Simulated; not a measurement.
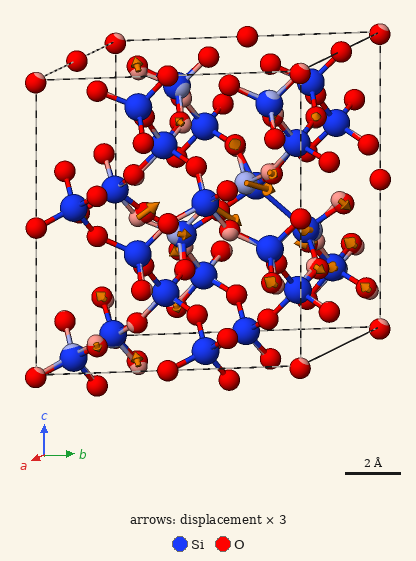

This is a relaxation of a defect cell of composition Si24O47 (cell charge −1). The starting structure is drawn faded, the final one solid; orange arrows show the displacements, 3 times their true length.

A ball-and-stick model of the cell of the calculation, reduced to other axes (origin shifted), seen slightly off an axis. Lengths and directions refer to the drawn axes.

Computed with DFT, PBEsol, PAW, plane waves. Set-up: plane-wave cutoff 420 eV; k-point mesh 1 × 1 × 1; mesh shifted by (0.25, 0.25, 0.25); collinear spin; atoms relaxed in a fixed cell; force threshold 0.03 eV/Å; at most 80 steps.

Q: What happened in the run?

A: After 15 geometry steps the energy has fallen by 2.639 eV per cell of the calculation. Largest force component: 4.8 eV/Å at the start, 0.011 eV/Å at the end. The largest move is that of an O atom, 0.61 Å along [−1 1 −1]. By element the largest moves are O 0.61 Å, Si 0.51 Å. The lattice vectors keep their values. Near-neighbour distances that change, for instance: Si–Si 3.122 → 2.474 Å, O–Si 1.591 → 1.718 Å, O–Si 1.589 → 1.692 Å, O–Si 1.575 → 1.672 Å. New near contacts form, among them: Si–Si (3.12 → 2.47 Å). Among the angles between lasting bonds that change: Si–O–Si 142.0° → 158.8°, Si–O–Si 144.6° → 128.3°, Si–O–Si 144.5° → 159.8°.

Limits of the set-up: the cell is charged, on a uniform background, and energies carry no finite-size correction.

A run of the PBEsol relaxation behind this (71 atoms in its input) took 22 s of wall time on one NVIDIA GB300 GPU, with 8 threads of Arm Neoverse V2. The command was `dft run in.yaml --threads 8 --pin off --max-ram 118750MiB --runs-dir r --events-out ev --progress --plain --backend cuda --devices 0,`. The host was shared with other jobs. The program was a development build.
